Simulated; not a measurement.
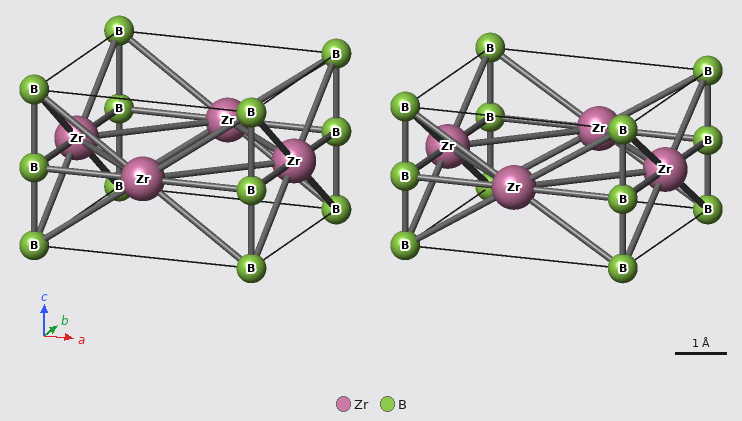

Two geometries of solid ZrB (a generated structure, set up in P4/mmm) (coarse preliminary run), drawn at one scale. One is the start of a relaxation, the other its converged end. A ball-and-stick model of the cell of the calculation, seen slightly off an axis.

All numbers below come from DFT PBE, scalar-relativistic, plane waves, PAW. Settings: plane-wave cutoff 420 eV; k-point mesh 4 × 4 × 6; occupations gaussian; smearing width 0.1 eV; no spin polarisation; cell and atoms relaxed; force threshold 0.04 eV/Å; at most 70 steps.

**Which geometry has the lower energy?**

The left one is the relaxed one. Over 4 accepted moves (5 points after the start) the energy falls by 1.218 eV per cell of the calculation. All forces vanish by symmetry, so only the cell relaxes. The pressure goes from 23.07 to 0.15 GPa. At 1 point the geometry stayed and the basis and grid were re-selected for the new cell (energy shift of 8.8 meV per cell of the calculation at most each time). The atoms keep their places relative to the cell (all moves are under 0.005 Å). Cell: a = b 4.599 → 4.592 Å (−0.1 %), c 2.838 → 3.187 Å (+12.3 %). Volume +12.0 %. Near-neighbour distances that change, for instance: Zr–Zr 2.838 → 3.187 Å, B–B 1.419 → 1.594 Å, B–Zr 2.702 → 2.795 Å, Zr–Zr 3.252 → 3.247 Å. The space group stays P4/mmm (No. 123). The run took 12 s on 1 thread of Arm Neoverse V1 (shared host), peak memory 0.33 GiB.
